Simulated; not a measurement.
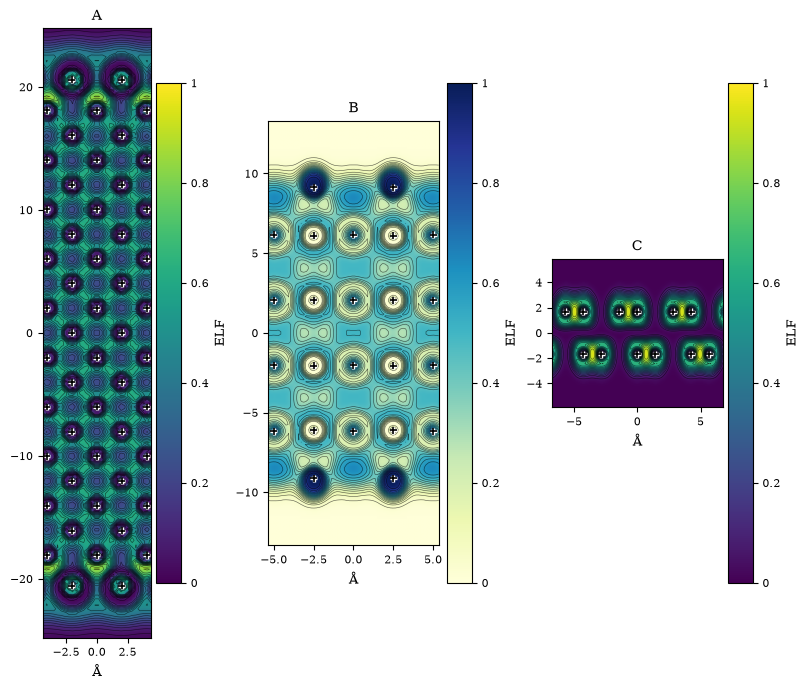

The electron localisation function of 3 systems, each on a plane through atoms (crosses mark nuclei in the plane).

All numbers below come from an electronic-structure code, DFT PBE, scalar-relativistic, plane waves, PAW.

System 1: NaAl19 (slab), the (010) plane of the calculation cell, a cut from vacuum to vacuum. 

System 2: C, the (11̄0) plane of the calculation cell, a cut from vacuum to vacuum. 

System 3: Al9Ni9H (slab), the (100) plane of the calculation cell, a cut from vacuum to vacuum. Computed without spin polarisation.

Q: Match each panel to its system.

A: Panel A is system 1, NaAl19: the plane holds Al and Na. Al–Al (2.86 Å): the ELF peaks at about 0.65 between the atoms. Panel B is system 3, Al9Ni9H: the plane holds Ni, Al and H. Al–Ni (2.50 Å): the ELF is about 0.40 at the midpoint. Panel C is system 2, C: the plane holds C. C–C (1.42 Å): the ELF peaks at about 0.95 between the atoms; a covalent bond.

Wall times: PBE single point (36 atoms), 3.7 min; PBE relaxation (2 runs, 38 to 40 atoms), 4.1 to 8.1 min each. They ran on 8 threads of Arm Neoverse V1. Each time covers all that its run computed. The hosts were shared, and the program was a development build.
